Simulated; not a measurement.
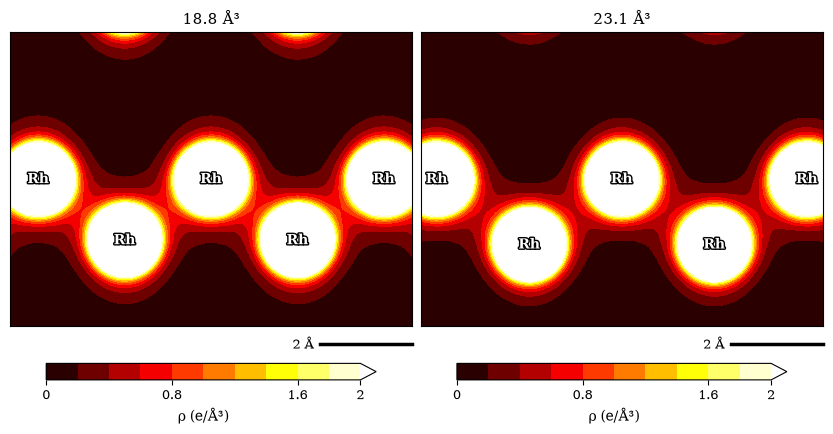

Rh. The valence charge density (pseudo) of cells scaled evenly to different volumes (given per atom above each panel), on the (011̄) plane of each (indices in the axes of the cell below), at one length scale and on one colour scale.

A generated structure, not necessarily the stable one; computed without spin polarisation.

Method: DFT, revPBE, plane waves (420 eV) with PAW, scalar-relativistic.

In a PAW calculation such maps are meaningful between the atoms, not at the nuclei.

The largest cell:

```
Rh
1.0
     0.00000    2.84659    2.84659
     2.84659    0.00000    2.84659
     2.84659    2.84659    0.00000
Rh
2
Direct
  0.12500 0.12500 0.12500
  0.87500 0.87500 0.87500
```

| volume (Å³/atom) | Rh–Rh contact in the plane (Å) | ρ at its midpoint (e/Å³) | pressure (GPa) | 
| --- | --- | --- | --- |
| 18.79 | 2.303 | 0.792 | 20.9 | 
| 19.65 | 2.337 | ? | ? | 
| 23.07 | 2.465 | 0.573 | −7.4 | 

What values belong in the row with question marks?

Over the known rows ln ρ falls by 2.00 per Å of Rh–Rh distance (the line through the two), which gives 0.740 e/Å³ at 2.337 Å; the calculation gives 0.741 e/Å³. For the pressure, a straight line in volume between the neighbouring rows gives 15.2 GPa; the calculation gives 12.1, lower because pressure rises ever faster on compression.

Run times: 3 timed runs behind this (revPBE equation of state; inputs of 2 atoms) took 1.3 to 1.9 s of wall time each, on 2 threads of Arm Neoverse V2. Launch command: `dft run input.yaml --threads 2 --pin off --max-ram 5120MiB --backend cpu --events-out ev --progress --plain --runs-dir out`. The hosts were shared with other jobs. The program was a development build.
